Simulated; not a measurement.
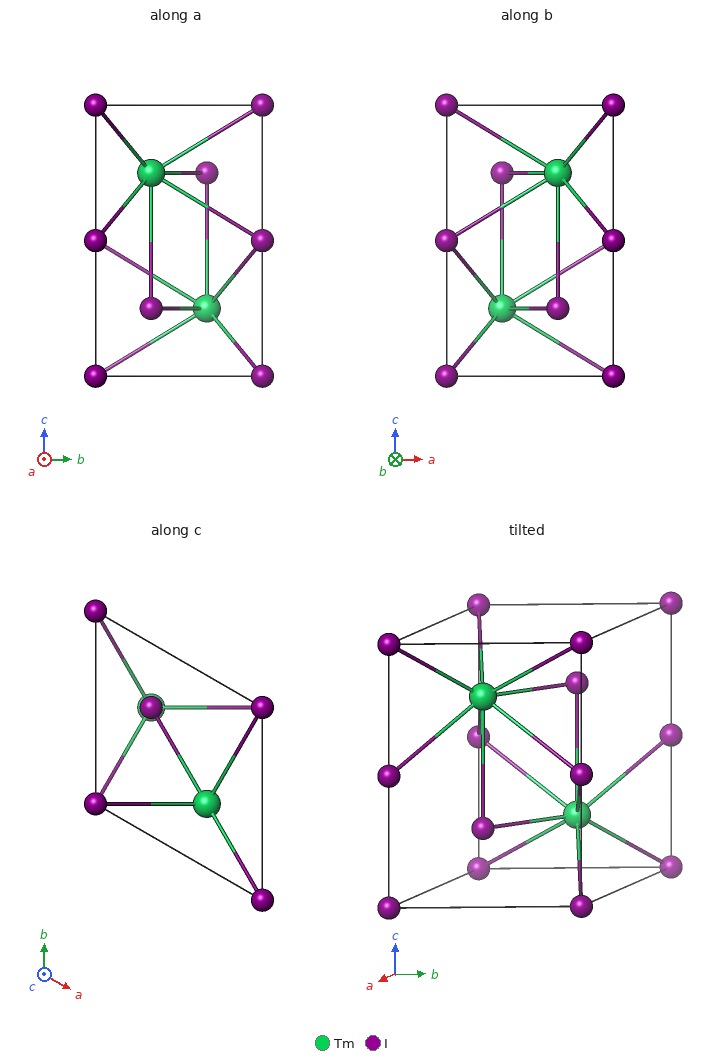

The image is a ball-and-stick drawing of a crystal, viewed along the a axis, along the b axis, along the c axis and slightly off an axis. Thin lines show the conventional unit cell, with boundary atoms drawn in all their periodic places.

Lattice parameters: a = 5.4104 Å, b = 5.4104 Å, c = 7.6108 Å, α = 90.000°, β = 90.000°, γ = 120.000°.

Reconstruct the structure as a CIF with its space group and independent sites.

```cif
data_structure
_symmetry_space_group_name_H-M 'P 63/m m c'
_symmetry_Int_Tables_number 194
_cell_length_a 5.4104
_cell_length_b 5.4104
_cell_length_c 7.6108
_cell_angle_alpha 90.000
_cell_angle_beta 90.000
_cell_angle_gamma 120.000
_cell_volume 192.94
loop_
_atom_site_label
_atom_site_type_symbol
_atom_site_symmetry_multiplicity
_atom_site_Wyckoff_symbol
_atom_site_fract_x
_atom_site_fract_y
_atom_site_fract_z
_atom_site_occupancy
Tm1 Tm 2 c 0.3333 0.6667 0.2500 1
I1 I 2 d 0.3333 0.6667 0.7500 1
I2 I 2 a 0.0000 0.0000 0.0000 1
```

Origin of the cell: a structure type filled with these elements by a generator (whether the compound takes this form wasn't checked). Earlier steps of the study, as a rule a relaxation of our own, may have changed the cell and positions, so they can lie some per cent off the listed ones. An electronic-structure calculation with the program was run on it.

Timing: the PBE single point behind this (6 atoms in its input) needed 8.7 min on one thread of Arm Neoverse N1, with a peak memory of 2.1 GiB. Launch command: `dft run input.yaml --threads 1 --pin off --max-ram 2560MiB --backend cpu --events-out ev --progress --plain --runs-dir out`. The host was shared with other jobs. The program was a development build.
